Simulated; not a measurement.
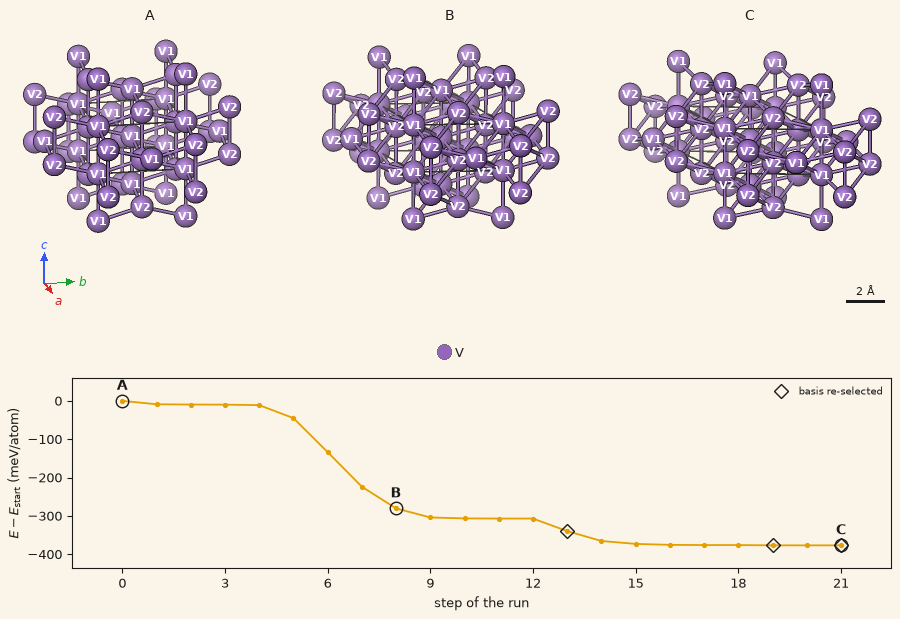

Frames of a relaxation of a crystal of V (a generated structure, set up in I4_1/amd), marked on the history of the run. Style: ball-and-stick. Shown: the conventional cell (2 times the calculation's cell), slightly off an axis. Lengths and directions refer to the drawn axes.

Phase: beta-Sn type.

All numbers below come from DFT, PBE, plane waves (420 eV) with PAW, scalar-relativistic. (plane-wave cutoff 420 eV; k-point mesh 14 × 14 × 9; occupations fermi dirac; smearing width 0.05 eV; collinear spin; cell and atoms relaxed; force threshold 0.01 eV/Å; at most 60 steps)

What happens along the run?

Answer. The atoms keep their places relative to the cell (all moves are under 0.005 Å). The volume changes by −6.1 %, with a = b 4.738 → 5.116 Å (+8.0 %), c 2.587 → 2.449 Å (−5.3 %), γ 90.0° → 58.3°. Among the contacts that change: V1–V1 3.591 → 2.777 Å, V1–V2 2.456 → 2.630 Å, V1–V1 (another image) 2.587 → 2.449 Å. New bonds form: V1–V1 (3.59 → 2.78 Å), V2–V2 (3.59 → 2.78 Å). Bond angles that change, for instance: V2–V1–V2 94.0° → 63.7°, V2–V1–V2 94.0° → 123.5°, V2–V1–V2 149.5° → 153.1°. The space group (tolerance 0.01 Å) goes from I4_1/amd (No. 141) to Fddd (No. 70). The energy falls by 377 meV per atom in 18 accepted moves (21 points after the start). Largest force component: 0.001 eV/Å at the start, under 0.0001 eV/Å at the end. The pressure goes from −5.16 to 0.02 GPa. At 3 points the geometry stayed and the basis and grid were re-selected for the new cell (energy shift of 32.7 meV per atom at most each time). The program noted that the starting moments weren't kept. Cost: 3.3 min on 2 threads of AMD EPYC 9R14 (Zen 4) (shared host), peak memory 0.72 GiB. From step 0 to 8: volume −7.2 %, energy −280 meV per atom. From step 8 to 21: volume +1.2 %, energy −96.3 meV per atom.

```tsv
step	E − E(0), meV/atom	largest force component, eV/Å	pressure, GPa	volume, Å³/atom	note
0	0.00	0.0010	-5.16	14.518	
1	-8.86	0.0025	-0.62	14.063	
2	-9.60	0.0028	0.10	13.991	
3	-9.86	0.0024	0.12	13.985	
4	-11.18	0.0013	0.18	13.973	
5	-44.96	0.0035	0.49	13.884	
6	-133.69	0.0172	0.44	13.772	
7	-223.85	0.0096	0.83	13.620	
8	-280.46	0.0213	1.39	13.472	
9	-304.01	0.0151	-0.67	13.497	
10	-306.51	0.0002	1.22	13.310	
11	-306.86	0.0007	-0.10	13.390	
12	-306.89	0.0007	0.03	13.383	
13	-339.55	0.0008	3.37	13.383	same geometry, new basis
14	-365.38	0.0023	3.28	13.392	
15	-372.91	0.0950	0.89	13.563	
16	-375.46	0.0336	-0.14	13.636	
17	-375.95	0.0010	0.20	13.607	
18	-376.00	0.0012	0.02	13.622	
19	-376.71	0.0012	0.14	13.622	same geometry, new basis
20	-376.74	0.0000	0.02	13.632	
21	-376.74	0.0000	0.02	13.632	same geometry, new basis
```
